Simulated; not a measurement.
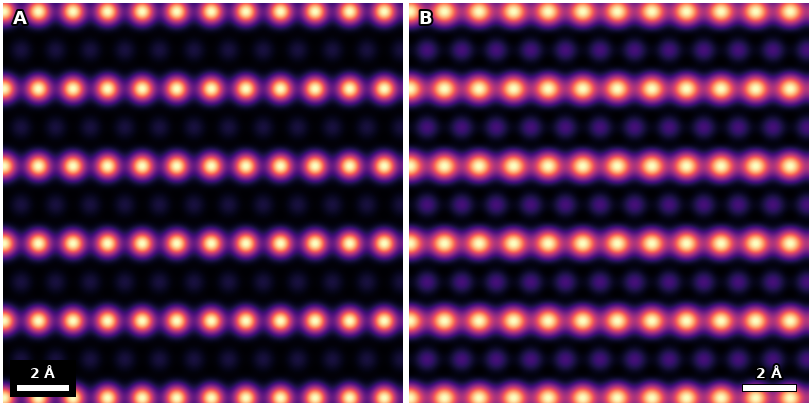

Two simulated images of the same area of AlRu (Pm-3m, No. 221) along [210], with a probe of 0.82 Å. One is incoherent Z contrast (Z^1.6 per atom), the other the projected potential of neutral atoms blurred by the probe (iDPC-like, thin sample). Brightness is counted from the darkest point of the image. Atomic positions: the end point of a relaxation with DFT PBE, scalar-relativistic, plane waves, PAW; the starting structure was generated, so it need not be a known form of this composition.

Which panel is which, and how can one tell?

Answer. A is the Z-contrast image and B the potential image. The columns of 1 Al per repeat reach about 11 % of the brightest peak (1 Ru) in A but about 22 % in B, mainly since the potential grows much more slowly with atomic number.

The PBE cell relaxation behind this (2 atoms in its input) took 24 s on one thread of Arm Neoverse V1, with a peak memory of 0.37 GiB. The host was shared with other jobs. The program was a development build.
